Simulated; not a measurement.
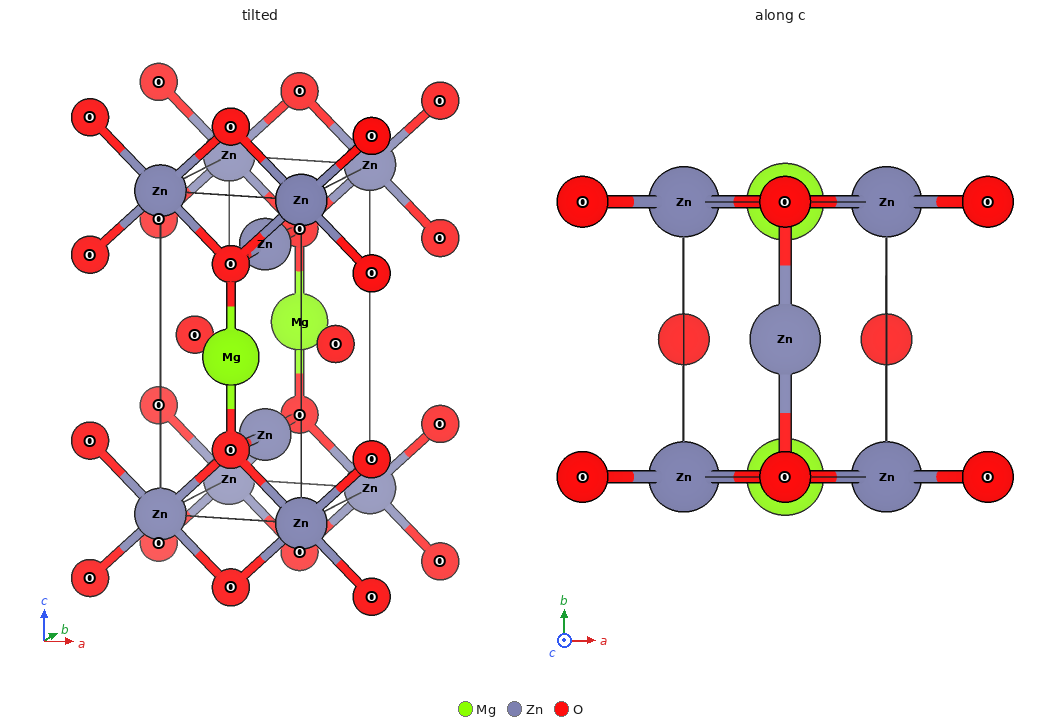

Drawn in the ball-and-stick manner and seen slightly off an axis and along the c axis. Lines trace the edges of the conventional unit cell. Some atoms of the next cells are drawn as well. Cell: a = 3.04 Å, b = 4.13 Å, c = 6.69 Å, α = 90.00°, β = 90.00°, γ = 90.00°.

The starting point was a structure type filled with these elements by a generator (whether the compound takes this form wasn't checked). Earlier steps of the study may have refined or changed the cell and positions. A calculation with the program used it as input.

**Explain the picture.**

The formula is MgZn₃O₃. The structure has Pmmm (No. 47) symmetry and a primitive orthorhombic lattice. The cell comprises 1 formula unit: 1 Mg, 3 Zn, 3 O. Numbers of contacts at bonding distance: Mg 2, Zn 2 to 4 (mean 2.7) and O 0 to 5 (mean 3.3).

The calculation: DFT PBE, scalar-relativistic, plane waves, PAW, with wavefunction cutoff 420 eV, 12×10×6 k-mesh, Gaussian smearing of 0.1 eV, no spin polarisation.

**Predict the gap.**

No gap: in this calculation bands cross the Fermi level.

**What charge does Bader's analysis assign to each element?**

Mg +1.70 e; Zn +0.68 to +1.03 e; O -1.42 to -1.33 e.

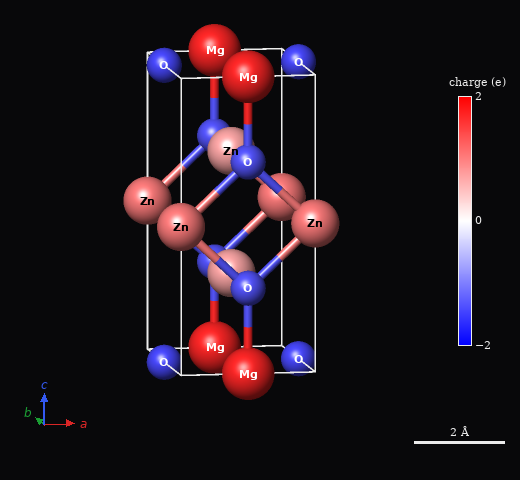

The atoms coloured by those charges. The run's cell of 7 atoms is drawn, so axes and origin can differ from the first picture.

**Does this geometry sit at a stationary point of the energy?**

Yes. All forces vanish to within 0.01 eV/Å. The pressure is 0.0 GPa, close to zero.

The PBE single point behind this (7 atoms in its input) needed 84 s of wall time on one thread of Intel Xeon 6975P-C (Granite Rapids), with a peak memory of 0.96 GiB. Command: `dft run input.yaml --threads 1 --pin off --max-ram 2560MiB --backend cpu --events-out ev --progress --plain --runs-dir out`. The host was shared, and the program was a development build.
